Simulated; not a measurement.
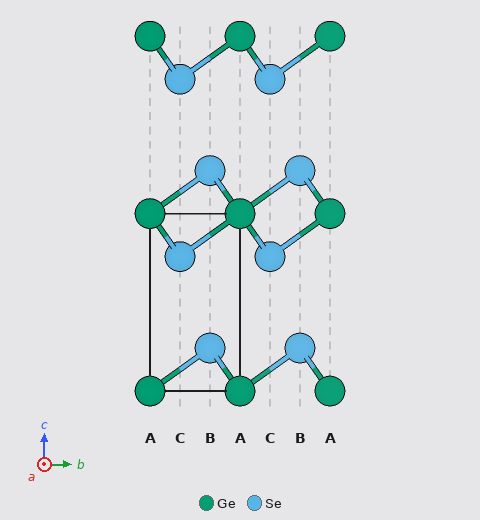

The picture looks along a close-packed row of the hexagonal mesh; c points upwards. The dashed lines mark the three columns A (0, 0), B (1/3, 2/3) and C (2/3, 1/3). The sequence starts with the first layer at or above the cell's origin.

GeSe₂: the input geometry of an electronic-structure calculation (not necessarily at equilibrium); the starting structure was generated, so it need not be a known form of this composition.

### List the layers of one repeat.

Ge(A) – Se(B) – Se(C) (three layers in 6.15 Å).

### How are the Se layers alone stacked?

Se layers alone: BC, the hexagonal close-packed type.

### Which positions between or in the Se layers do the other atoms fill?

Ge: one octahedral site, counted in one hexagonal cell. One of the two gaps between Se layers is empty, 3.17 Å wide.

### What short polytype symbol fits?

Polytype symbol 1T, the symbol of a layered MX2 polytype (number of slabs in the repeat and lattice).

Run time: the r2SCAN single point behind this (3 atoms in its input) needed 3.7 s on 4 threads (processor not recorded). Command: `dft run input.yaml --threads 4 --pin off --max-ram 3686MiB --backend cpu --events-out ev --progress --plain --runs-dir out`. The program was a development build.
